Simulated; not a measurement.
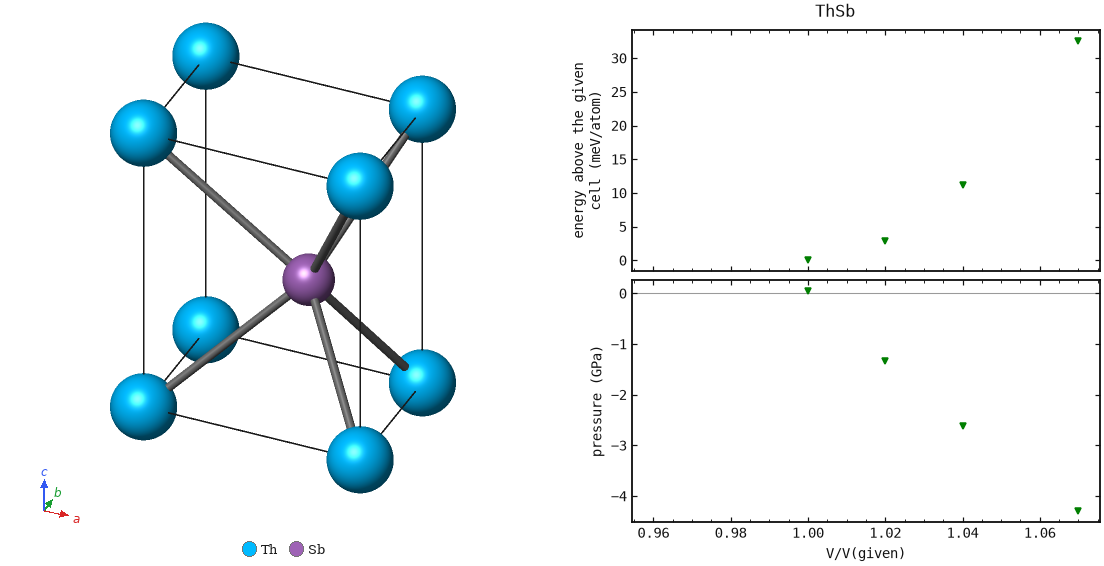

The plot gives the computed energy above the given cell and pressure against V/V(given) for ThSb, space group P-6m2 (No. 187) (cell built by us, not taken from a database). The conventional cell is drawn beside the plot.

Cell as given: a = 4.269 Å, b = 4.269 Å, c = 4.142 Å, α = 90.00°, β = 90.00°, γ = 120.00°; 2 atoms.

Calculation: plane-wave density functional theory, PAW datasets, Gaussian smearing 0.05 eV: equation of state, the given cell scaled in volume with shape and atoms relaxed at each volume (as far as symmetry leaves them free); third-order Birch-Murnaghan fit. Level: r2SCAN, no spin polarisation.

PAW set soft_2; wave cutoff 500 eV; k mesh 10×10×8.

V(given) is 32.69 Å³/atom.

The points at V/V(given) 0.96 and 0.98 are left out of the plot. What values does the calculation give there?

| V/V(given) | energy above the given cell (meV/atom) | pressure (GPa) |
| --- | --- | --- |
| 0.96 | 12.81 | 3.235 |
| 0.98 | 3.12 | 1.556 |

Wall-clock times with 2 atoms in the input, where recorded: r2SCAN fixed-volume relaxation (5 runs), 29 to 37 s each; r2SCAN single point, 43 s. They ran on 2 threads of Arm Neoverse V2. Each time covers all that its run computed. The hosts were shared, so the times are rough. The program was a development build.
